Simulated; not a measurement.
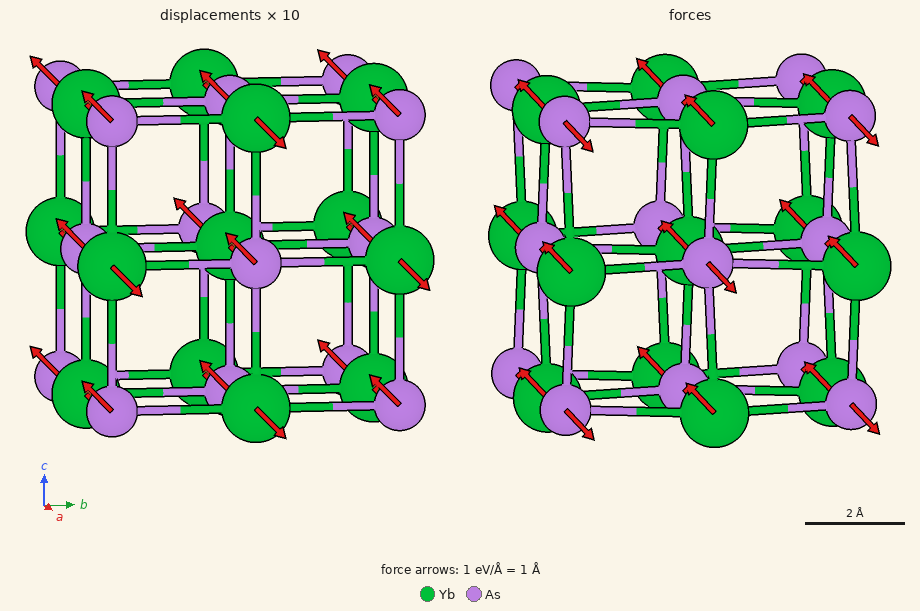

Left: a crystal of YbAs (built on the rocksalt type), with red arrows for the displacements applied to it (without the part that the change of the cell carries along). Right: the displaced structure with the computed forces. Besides, the cell is strained by +0.8 % roughly along [3 −2 −1], −0.5 % roughly along [1 2 −3], −1.8 % roughly along [1 1 1] (volume −1.4 %). Style: ball-and-stick. Shown: the conventional cell (4 times the calculation's cell), slightly off an axis. Lengths and directions refer to the drawn axes.

Method: DFT PBE+U, scalar-relativistic, plane waves, PAW. (plane-wave cutoff 420 eV; k-point mesh 8 × 8 × 8; occupations gaussian; smearing width 0.05 eV; U Yb 6.0 eV; collinear spin)

### Describe the distortion and the response.

Atoms are displaced by 0.09 Å relative to the cell: As 0.09 Å along [−1 −2 2], Yb 0.09 Å along [1 2 −2]. No relaxation follows. The energy rises by 39.1 meV per atom. Pressure: 0.0 GPa before, 1.3 GPa after. The principal stresses (compression positive) are 2.3 GPa along [0 2 3], 1.4 GPa along [1 −3 2], 0.2 GPa roughly along [3 1 −1]. The largest forces, 0.87 eV/Å, act on Yb and As; on the Yb atom it points along [−1 −2 2]. The forces point straight back along the displacements (cosine −1.00). Among the bonded contacts that change: As–Yb 2.955 → 2.813 to 3.059 Å. The space group (tolerance 0.01 Å) goes from Fm-3m (No. 225) to P1 (No. 1).

Of two timed runs behind this (PBE+U single point; inputs of 2 atoms), the shorter took 3 s of wall time and the longer 35 s, on 4 threads of Arm Neoverse V2. Launch command: `dft run input.yaml --threads 4 --pin off --max-ram 7168MiB --backend cpu --events-out ev --progress --plain --runs-dir out`. The hosts were shared, and the program was a development build.
